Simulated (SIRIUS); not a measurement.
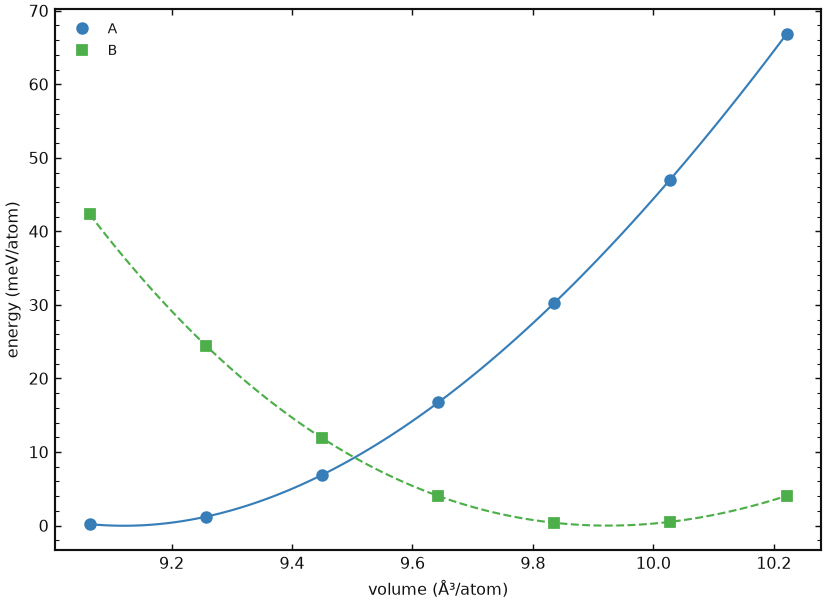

The figure compares two calculations of the energy against volume, each curve from its own zero. The first is for CuO, space group P-6m2 (No. 187) (cell built by us, not taken from a database).

The cell holds 2 atoms.

Method: all-electron LAPW DFT, no spin polarisation; energies at scaled volumes of the given cell, shape and fractions fixed, counted from the fit's minimum, third-order Birch-Murnaghan fit (SIRIUS 7.12.0). Level: PBEsol.

```tsv
setting	value
k mesh	6×6×5
occupations	Fermi–Dirac
smearing width	0.05 eV
potentials	all electron FP LAPW
program settings	basis apw+lo standard, gk cutoff 4.62 1/bohr, pw cutoff 24 1/bohr
```

In the second, the level changes from PBEsol to RPBE.

Which of A and B is the second calculation, and what did the change do?

B. The equilibrium volume rises from 9.12 to 9.92 Å³/atom (+8.8 %) and the bulk modulus falls from 200 to 154 GPa (−23 %).

For both, limits of the calculation: coarse k mesh; the atomic fractions, and in a volume scan the shape, are frozen while scaling, which makes layered, chain and framework solids too stiff.

V0 and the bulk modulus come from third-order Birch–Murnaghan fits.

Wall times with 2 atoms in the input: PBEsol equation of state, 3.3 min; RPBE equation of state, 3.5 min. They ran on 2 threads of Arm Neoverse V2. The times give a sense of scale, and aren't a controlled comparison. The hosts were shared, so the times are rough.
